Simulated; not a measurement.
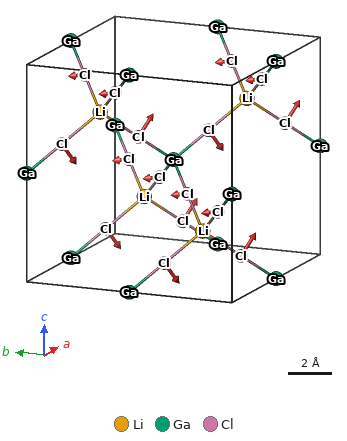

One vibrational mode of a crystal of LiGaCl$_{4}$ (a generated structure) at the zone centre. The red arrows give the relative displacements of the atoms. Style: ball-and-stick. Shown: the conventional cell (4 times the calculation's cell), from a free direction. Lengths and directions refer to the drawn axes.

Theory: DFT PBE, scalar-relativistic, plane waves, PAW. Settings: plane-wave cutoff 420 eV; k-point mesh 4 × 4 × 4; occupations fixed; no spin polarisation.

Frequencies are those without the non-analytic (LO–TO) term.

**What mode is this, and where does it lie in the spectrum?**

This is the T₁ mode (triply degenerate; one member of the set is drawn) at 1.56i THz, the lowest optical level, silent by symmetry (neither infrared- nor Raman-active). The Li and Ga atoms stay at rest; atoms of one kind move against one another, with no net shift of their sublattice; the Cl–Li, Cl–Ga bond lengths don't change to first order, so for these it is a bending, tilting or sliding motion. The frequency is imaginary, so the structure is unstable against this distortion. Freezing in the drawn pattern lowers the space group from F-43m to Cm (No. 8).

Cost: the PBE phonon run behind this took 3.3 min (wall time) on one thread of Arm Neoverse V1, with a peak memory of 1.3 GiB. The command was `dft run input.yaml --threads 1 --pin off --max-ram 2560MiB --backend cpu --events-out ev --progress --plain --runs-dir out`. The host was shared with other jobs. The program was a development build.
